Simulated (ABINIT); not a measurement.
## Geometry relaxation of FeO (part 3 of 3)

FeO (Pm-3m, 2 atoms in the cell); Kohn-Sham DFT of a periodic cell, LDA, DFT+U, JTH PAW LDA v2.0, spin-polarised (ABINIT 10.8.3); cutoff 707.5 eV, 8×8×8 k-mesh, fermi-dirac of 0.05 eV, collinear spins. The structure was built on a prototype by a generator; it need not be a known phase.

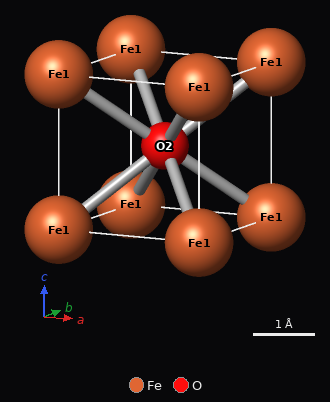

*The geometry at step 2 of the log (ball-and-stick view of the cell of the calculation, seen at an oblique angle; atoms are numbered from 1 in the order of the input).*

**The program's output, continued**
```
 Cartesian coordinates (xcart) [bohr]
  0.00000000000000E+00  0.00000000000000E+00  0.00000000000000E+00
  2.44671942098922E+00  2.44671942098922E+00  2.44671942098922E+00
 Reduced coordinates (xred)
  0.00000000000000E+00  0.00000000000000E+00  0.00000000000000E+00
  5.00000000000000E-01  5.00000000000000E-01  5.00000000000000E-01
 Cartesian forces (fcart) [Ha/bohr]; max,rms= 0.00000E+00 0.00000E+00 (free atoms)
 -0.00000000000000E+00 -0.00000000000000E+00 -0.00000000000000E+00
 -0.00000000000000E+00 -0.00000000000000E+00 -0.00000000000000E+00
 Gradient of E wrt nuclear positions in reduced coordinates (gred)
  0.00000000000000E+00  0.00000000000000E+00  0.00000000000000E+00
  0.00000000000000E+00  0.00000000000000E+00  0.00000000000000E+00
 Scale of Primitive Cell (acell) [bohr]
  4.89343884197844E+00  4.89343884197844E+00  4.89343884197844E+00
 Real space primitive translations (rprimd) [bohr]
  4.89343884197844E+00  0.00000000000000E+00  0.00000000000000E+00
  0.00000000000000E+00  4.89343884197844E+00  0.00000000000000E+00
  0.00000000000000E+00  0.00000000000000E+00  4.89343884197844E+00
 Unitary Cell Volume (ucvol) [Bohr^3]=  1.17177032322538E+02
 Angles (23,13,12)= [degrees]
  9.00000000000000E+01  9.00000000000000E+01  9.00000000000000E+01
 Lengths [Bohr]
  4.89343884197844E+00  4.89343884197844E+00  4.89343884197844E+00
 Stress tensor in cartesian coordinates (strten) [Ha/bohr^3]
 -2.71948582795944E-06  0.00000000000000E+00  0.00000000000000E+00
  0.00000000000000E+00 -2.71948582795944E-06  0.00000000000000E+00
  0.00000000000000E+00  0.00000000000000E+00 -2.71948582790393E-06
 Total energy (etotal) [Ha]= -1.40571992866303E+02

 Difference of energy with previous step (new-old):
           Absolute (Ha)=-3.08681E-05
           Relative     =-2.19590E-07

--- Iteration: ( 4/50) Internal Cycle: (1/1)
--------------------------------------------------------------------------------

---SELF-CONSISTENT-FIELD CONVERGENCE--------------------------------------------

--- !BeginCycle
iteration_state: {dtset: 1, itime: 4, icycle: 1, }
solver: {iscf: 17, nstep: 80, nline: 4, wfoptalg: 10, }
tolerances: {tolvrs: 1.00E-10, }
...

     iter   Etot(hartree)      deltaE(h)  residm     nres2   difmagsph maxmagsph
 ETOT  1  -140.57199480653    -1.406E+02 1.001E-04 1.467E-03 3.654E+00 3.654E+00
 ETOT  2  -140.57199454663     2.599E-07 2.682E-07 1.018E-03 1.196E-03 3.652E+00
 ETOT  3  -140.57199292396     1.623E-06 2.154E-06 4.680E-05 8.429E-04 3.653E+00
 ETOT  4  -140.57199290059     2.337E-08 9.689E-08 5.526E-06 2.648E-04 3.653E+00
 ETOT  5  -140.57199292001    -1.943E-08 2.047E-09 2.531E-06 7.328E-05 3.653E+00
 ETOT  6  -140.57199291806     1.956E-09 2.327E-09 7.397E-07 1.423E-05 3.653E+00
 ETOT  7  -140.57199291999    -1.931E-09 7.389E-10 9.455E-07 3.830E-05 3.653E+00
 ETOT  8  -140.57199291856     1.428E-09 9.296E-10 1.101E-08 6.849E-06 3.653E+00
 ETOT  9  -140.57199291863    -7.037E-11 8.432E-11 1.414E-08 4.717E-07 3.653E+00
 ETOT 10  -140.57199291861     2.282E-11 1.022E-11 2.329E-10 1.360E-06 3.653E+00
 ETOT 11  -140.57199291861    -1.336E-12 1.139E-12 4.220E-11 5.659E-07 3.653E+00

 At SCF step   11       nres2   =  4.22E-11 < tolvrs=  1.00E-10 =>converged.

 Cartesian components of stress tensor (hartree/bohr^3)
  sigma(1 1)=  6.06373705E-08  sigma(3 2)=  0.00000000E+00
  sigma(2 2)=  6.06373705E-08  sigma(3 1)=  0.00000000E+00
  sigma(3 3)=  6.06373706E-08  sigma(2 1)=  0.00000000E+00

--- !ResultsGS
iteration_state: {dtset: 1, itime: 4, icycle: 1, }
comment   : Summary of ground state results
lattice_vectors:
- [  4.8939882,   0.0000000,   0.0000000, ]
- [  0.0000000,   4.8939882,   0.0000000, ]
- [  0.0000000,   0.0000000,   4.8939882, ]
lattice_lengths: [   4.89399,    4.89399,    4.89399, ]
lattice_angles: [ 90.000,  90.000,  90.000, ] # degrees, (23, 13, 12)
lattice_volume:   1.1721650E+02
convergence: {deltae: -1.336E-12, res2:  4.220E-11, residm:  1.139E-12, diffor: null, }
etotal    :  -1.40571993E+02
entropy   :   0.00000000E+00
fermie    :   3.47004442E-01
cartesian_stress_tensor: # hartree/bohr^3
- [  6.06373705E-08,   0.00000000E+00,   0.00000000E+00, ]
- [  0.00000000E+00,   6.06373705E-08,   0.00000000E+00, ]
- [  0.00000000E+00,   0.00000000E+00,   6.06373706E-08, ]
pressure_GPa:  -1.7840E-03
xred      :
- [  0.0000E+00,   0.0000E+00,   0.0000E+00, Fe]
- [  5.0000E-01,   5.0000E-01,   5.0000E-01,  O]
cartesian_forces: # hartree/bohr
- [ -0.00000000E+00,  -0.00000000E+00,  -0.00000000E+00, ]
- [ -0.00000000E+00,  -0.00000000E+00,  -0.00000000E+00, ]
force_length_stats: {min:   0.00000000E+00, max:   0.00000000E+00, mean:   0.00000000E+00, }
...

 Integrated electronic and magnetization densities in atomic spheres:
 ------------------------------------------------------------------------------------------------------------
 Radius=ratsph(iatom), smearing ratsm=  0.0000. Diff(up-dn)=approximate z local magnetic moment.
    Atom    Radius    up_density   dn_density  Total(up+dn)  Diff(up-dn)
    1 Fe   2.11532     8.927426     5.274637     14.202064     3.652789
    2  O   1.41465     2.395772     2.131332      4.527104     0.264441
 ------------------------------------------------------------------------------------------------------------
  Sum:                11.323199     7.405969     18.729167     3.917230
 Total magnetization (from the atomic spheres):                3.917230
 Total magnetization (exact up - dn):                          4.000004

 ---------- DFT+U DATA ---------------------------------------------------

 ====== For Atom     1, occupations for correlated orbitals. lpawu =   2

 Atom   1. Occ. for lpawu and for spin  1 =   4.71995
 Atom   1. Occ. for lpawu and for spin  2 =   1.05167
 => On atom   1,  local Mag. for lpawu is       -3.668275

 == Occupation matrix for correlated orbitals:

 Occupation matrix for spin  1
     0.95731    0.00000    0.00000    0.00000    0.00000
     0.00000    0.95731    0.00000    0.00000    0.00000
     0.00000    0.00000    0.92401    0.00000    0.00000
     0.00000    0.00000    0.00000    0.95731    0.00000
     0.00000    0.00000    0.00000    0.00000    0.92401

 Occupation matrix for spin  2
     0.06977    0.00000    0.00000    0.00000    0.00000
     0.00000    0.06977    0.00000    0.00000    0.00000
     0.00000    0.00000    0.42118    0.00000    0.00000
     0.00000    0.00000    0.00000    0.06977    0.00000
     0.00000    0.00000    0.00000    0.00000    0.42118

---OUTPUT-----------------------------------------------------------------------

 Cartesian coordinates (xcart) [bohr]
  0.00000000000000E+00  0.00000000000000E+00  0.00000000000000E+00
  2.44699410229598E+00  2.44699410229597E+00  2.44699410229597E+00
 Reduced coordinates (xred)
  0.00000000000000E+00  0.00000000000000E+00  0.00000000000000E+00
  5.00000000000000E-01  5.00000000000000E-01  5.00000000000000E-01
 Cartesian forces (fcart) [Ha/bohr]; max,rms= 0.00000E+00 0.00000E+00 (free atoms)
 -0.00000000000000E+00 -0.00000000000000E+00 -0.00000000000000E+00
 -0.00000000000000E+00 -0.00000000000000E+00 -0.00000000000000E+00
 Gradient of E wrt nuclear positions in reduced coordinates (gred)
  0.00000000000000E+00  0.00000000000000E+00  0.00000000000000E+00
  0.00000000000000E+00  0.00000000000000E+00  0.00000000000000E+00
 Scale of Primitive Cell (acell) [bohr]
  4.89398820459195E+00  4.89398820459195E+00  4.89398820459195E+00
 Real space primitive translations (rprimd) [bohr]
  4.89398820459195E+00  0.00000000000000E+00  0.00000000000000E+00
  0.00000000000000E+00  4.89398820459195E+00  0.00000000000000E+00
  0.00000000000000E+00  0.00000000000000E+00  4.89398820459195E+00
 Unitary Cell Volume (ucvol) [Bohr^3]=  1.17216501442237E+02
 Angles (23,13,12)= [degrees]
  9.00000000000000E+01  9.00000000000000E+01  9.00000000000000E+01
 Lengths [Bohr]
  4.89398820459195E+00  4.89398820459195E+00  4.89398820459195E+00
 Stress tensor in cartesian coordinates (strten) [Ha/bohr^3]
  6.06373705067109E-08  0.00000000000000E+00  0.00000000000000E+00
  0.00000000000000E+00  6.06373705344665E-08  0.00000000000000E+00
  0.00000000000000E+00  0.00000000000000E+00  6.06373705622221E-08
 Total energy (etotal) [Ha]= -1.40571992918608E+02

 Difference of energy with previous step (new-old):
           Absolute (Ha)=-5.23054E-08
           Relative     =-3.72090E-10

 At Broyd/MD step   4, gradients are converged :
  max grad (force/stress) = 6.0637E-06 < tolmxf= 2.0000E-05 ha/bohr (free atoms)

================================================================================

 ----iterations are completed or convergence reached----

 Mean square residual over all n,k,spin=   55.473E-15; max=  11.391E-13
 reduced coordinates (array xred) for    2 atoms
       0.000000000000      0.000000000000      0.000000000000
       0.500000000000      0.500000000000      0.500000000000
 rms dE/dt=  0.0000E+00; max dE/dt=  0.0000E+00; dE/dt below (all hartree)
    1       0.000000000000      0.000000000000      0.000000000000
    2       0.000000000000      0.000000000000      0.000000000000

 cartesian coordinates (angstrom) at end:
    1      0.00000000000000     0.00000000000000     0.00000000000000
    2      1.29489351327060     1.29489351327060     1.29489351327060

 cartesian forces (hartree/bohr) at end:
    1     -0.00000000000000    -0.00000000000000    -0.00000000000000
    2     -0.00000000000000    -0.00000000000000    -0.00000000000000
 frms,max,avg= 0.0000000E+00 0.0000000E+00   0.000E+00  0.000E+00  0.000E+00 h/b

 cartesian forces (eV/Angstrom) at end:
    1     -0.00000000000000    -0.00000000000000    -0.00000000000000
    2     -0.00000000000000    -0.00000000000000    -0.00000000000000
 frms,max,avg= 0.0000000E+00 0.0000000E+00   0.000E+00  0.000E+00  0.000E+00 e/A
 length scales=  4.893988204592  4.893988204592  4.893988204592 bohr
              =  2.589787026541  2.589787026541  2.589787026541 angstroms
 Fermi (or HOMO) energy (hartree) =   0.34700   Average Vxc (hartree)=  -0.48486
 Magnetization (Bohr magneton)=  4.00000000E+00
 Total spin up =  1.30000000E+01   Total spin down =  9.00000000E+00
 Eigenvalues (hartree) for nkpt=  35  k points, SPIN UP:
 kpt#   1, nband= 16, wtk=  0.00195, kpt=  0.0000  0.0000  0.0000 (reduced coord)
  -2.92990   -1.69293   -1.69293   -1.69293   -0.40761    0.09300    0.09300    0.16241
   0.16241    0.16241    0.23815    0.23815    0.23815    0.37608    0.87969    0.87969
      occupation numbers for kpt#   1
   1.00000    1.00000    1.00000    1.00000    1.00000    1.00000    1.00000    1.00000
   1.00000    1.00000    1.00000    1.00000    1.00000    0.00000    0.00000    0.00000
 prteigrs : prtvol=0 or 1, do not print more k-points.

 Eigenvalues (hartree) for nkpt=  35  k points, SPIN DOWN:
 kpt#   1, nband= 16, wtk=  0.00195, kpt=  0.0000  0.0000  0.0000 (reduced coord)
  -2.77825   -1.54550   -1.54550   -1.54550   -0.38889    0.25870    0.25870    0.25870
   0.26711    0.26711    0.41034    0.46375    0.46375    0.46375    0.94835    0.94835
      occupation numbers for kpt#   1
   1.00000    1.00000    1.00000    1.00000    1.00000    1.00000    1.00000    1.00000
   1.00000    1.00000    0.00000    0.00000    0.00000    0.00000    0.00000    0.00000
 prteigrs : prtvol=0 or 1, do not print more k-points.

--- !EnergyTerms
iteration_state     : {dtset: 1, itime: 4, icycle: 1, }
comment             : Components of total free energy in Hartree
kinetic             :  1.97300346653296E+01
hartree             :  2.69019796243739E+01
xc                  : -6.25929670365382E+00
Ewald energy        : -1.00374431770383E+02
psp_core            :  6.56420006427857E+00
local_psp           : -7.72002860392330E+01
PAW spherical_terms : -9.93399284207051E+00
internal            : -1.40571793001359E+02
'-kT*entropy'       : -2.00285534756255E-04
total_energy        : -1.40571993286893E+02
total_energy_eV     : -3.82515880469711E+03
...

--- !EnergyTermsDC
iteration_state     : {dtset: 1, itime: 4, icycle: 1, }
comment             : '"Double-counting" decomposition of free energy'
band_energy         : -1.40253177511784E+01
Ewald energy        : -1.00374431770383E+02
psp_core            :  6.56420006427857E+00
xc_dc               : -2.49639291396843E+01
PAW spherical_terms : -7.77231403610609E+00
internal            : -1.40571792633074E+02
'-kT*entropy'       : -2.00285534756255E-04
total_energy_dc     : -1.40571992918608E+02
total_energy_dc_eV  : -3.82515879467556E+03
...

--- !EnergyTermsWithPAWCore
iteration_state     : {dtset: 1, itime: 4, icycle: 1, }
comment             : 'Components of total free energy, including PAW core contributions'
Total energy        : -1.34524194849611E+03
Total energy DC     : -1.34524194812783E+03
Total energy (eV)   : -3.66058982548238E+04
Total energy DC (eV): -3.66058982448022E+04
...

 Cartesian components of stress tensor (hartree/bohr^3)
  sigma(1 1)=  6.06373705E-08  sigma(3 2)=  0.00000000E+00
  sigma(2 2)=  6.06373705E-08  sigma(3 1)=  0.00000000E+00
  sigma(3 3)=  6.06373706E-08  sigma(2 1)=  0.00000000E+00

-Cartesian components of stress tensor (GPa)         [Pressure= -1.7840E-03 GPa]
- sigma(1 1)=  1.78401303E-03  sigma(3 2)=  0.00000000E+00
- sigma(2 2)=  1.78401303E-03  sigma(3 1)=  0.00000000E+00
- sigma(3 3)=  1.78401303E-03  sigma(2 1)=  0.00000000E+00

== END DATASET(S) ==============================================================
================================================================================

 -outvars: echo values of variables after computation  --------
            acell      4.8939882046E+00  4.8939882046E+00  4.8939882046E+00 Bohr
           etotal     -1.4057199292E+02
            fcart     -0.0000000000E+00 -0.0000000000E+00 -0.0000000000E+00
                      -0.0000000000E+00 -0.0000000000E+00 -0.0000000000E+00
           strten      6.0637370507E-08  6.0637370534E-08  6.0637370562E-08
                       0.0000000000E+00  0.0000000000E+00  0.0000000000E+00
           xangst      0.0000000000E+00  0.0000000000E+00  0.0000000000E+00
                       1.2948935133E+00  1.2948935133E+00  1.2948935133E+00
             xred      0.0000000000E+00  0.0000000000E+00  0.0000000000E+00
                       5.0000000000E-01  5.0000000000E-01  5.0000000000E-01
 Calculation completed.
```

**Trajectory as extended XYZ (Å, eV, eV/Å), 4 frames, from step=0 to step=3**
```
2
Lattice="2.6125 0.0000 0.0000 0.0000 2.6125 0.0000 0.0000 0.0000 2.6125" Properties=species:S:1:pos:R:3:forces:R:3 step=0 energy=-3825.15007
Fe    0.0000    0.0000    0.0000    0.0000   0.0000   0.0000
O     1.3062    1.3062    1.3062    0.0000   0.0000   0.0000
2
Lattice="2.5967 0.0000 0.0000 0.0000 2.5967 0.0000 0.0000 0.0000 2.5967" Properties=species:S:1:pos:R:3:forces:R:3 step=1 energy=-3825.15795
Fe    0.0000    0.0000    0.0000    0.0000   0.0000   0.0000
O     1.2984    1.2984    1.2984    0.0000   0.0000   0.0000
2
Lattice="2.5895 0.0000 0.0000 0.0000 2.5895 0.0000 0.0000 0.0000 2.5895" Properties=species:S:1:pos:R:3:forces:R:3 step=2 energy=-3825.15879
Fe    0.0000    0.0000    0.0000    0.0000   0.0000   0.0000
O     1.2947    1.2947    1.2947    0.0000   0.0000   0.0000
2
Lattice="2.5898 0.0000 0.0000 0.0000 2.5898 0.0000 0.0000 0.0000 2.5898" Properties=species:S:1:pos:R:3:forces:R:3 step=3 energy=-3825.15879
Fe    0.0000    0.0000    0.0000    0.0000   0.0000   0.0000
O     1.2949    1.2949    1.2949    0.0000   0.0000   0.0000
```

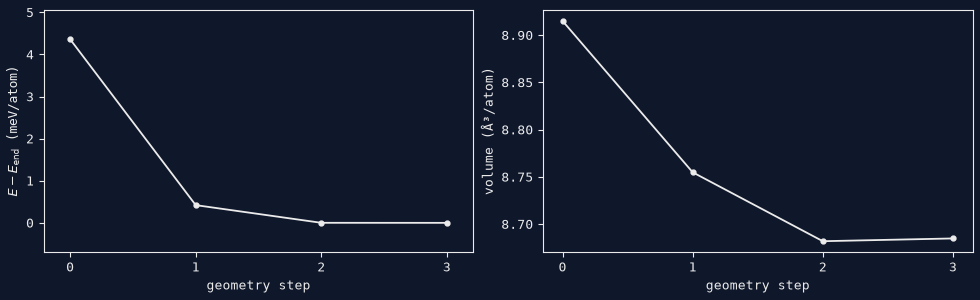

*Progress of the relaxation, step by step (steps are counted from 0).*

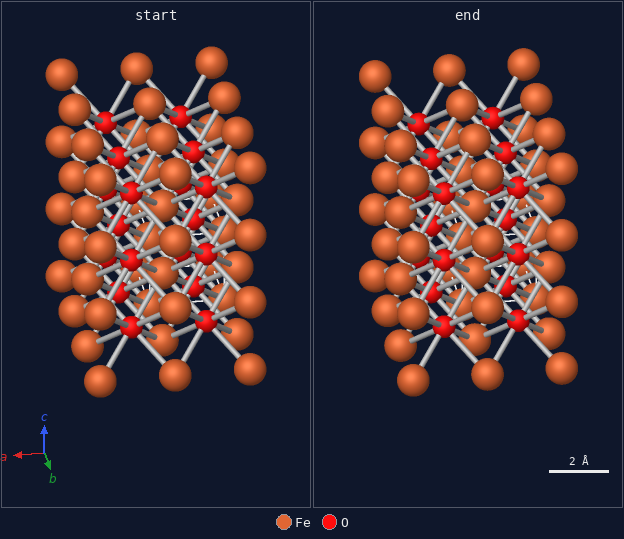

*Before (left) and after (right) the relaxation, at one scale (ball-and-stick view of the cell of the calculation, repeated 2 × 3 × 3, seen at an oblique angle).*

The atoms keep their places relative to the cell (all moves are under 0.005 Å). The volume changes by −2.6 %, with a = b = c 2.612 → 2.590 Å (−0.9 %). Distances before and after: Fe1–O2 2.262 → 2.243 Å. The space group stays Pm-3m (No. 221). After 3 geometry steps the energy has fallen by 4.4 meV per atom. All forces vanish by symmetry, so only the cell relaxes. (Atoms are counted from 1 in the order of the input.)

The run was set up as follows.

**The input**
```
pp_dirpath "./"
pseudos "Fe.LDA_PW-JTH.xml, O.LDA_PW-JTH.xml"

acell 3*1.0
rprim
     4.9368521096     0.0000000000     0.0000000000
     0.0000000000     4.9368521096     0.0000000000
     0.0000000000     0.0000000000     4.9368521096
ntypat 2
znucl 26 8
natom 2
typat 1 2
chkprim 0
chksymtnons 0
tolsym 1.0e-6
xred
            0.0            0.0            0.0
            1/2            1/2            1/2

ecut 707.496042 eV
pawecutdg 48.0
ecutsm 0.5

kptopt 1
ngkpt 8 8 8
nshiftk 1
shiftk 0.0 0.0 0.0

ixc 7

nband 16
occopt 3
tsmear 0.05 eV

nsppol 2
spinat
     0.0000000000     0.0000000000     3.0000000000
     0.0000000000     0.0000000000     0.0000000000

usepawu 1
lpawu 2 -1
upawu 5.0 0.0 eV
jpawu 0.0 0.0 eV

nstep 80
tolvrs 1.0e-10

iomode 3
prteig 0
prtebands 0
prtwf 0
prtden 0

ionmov 2
optcell 2
ntime 50
tolmxf 2.0e-5
dilatmx 1.08
```

Launched with:
```bash
abinit run.abi > log 2>&1
```

**Results in brief**

| quantity | value |
| --- | --- |
| outcome | converged |
| space group (tolerance 0.01 Å) | Pm-3m (221) |
| electrons treated | 22 |
| free energy | −3825.1588 eV |
| Fermi energy | 9.442 eV |
| gap on the k-point mesh | none (metallic) |
| net moment of the cell | 4.00 μB |
| pressure | 0.00 GPa |
| final volume | 17.37 Å³ |
| largest force (length of the vector) at the end | under 0.001 eV/Å |
| final cell | a = 2.590 Å, b = 2.590 Å, c = 2.590 Å, α = 90.00°, β = 90.00°, γ = 90.00° |
| hardware | 1 thread of Arm Neoverse V1, 24 GiB of memory available, shared host |
| wall time | 2.3 min |
| peak memory | 0.11 GiB |
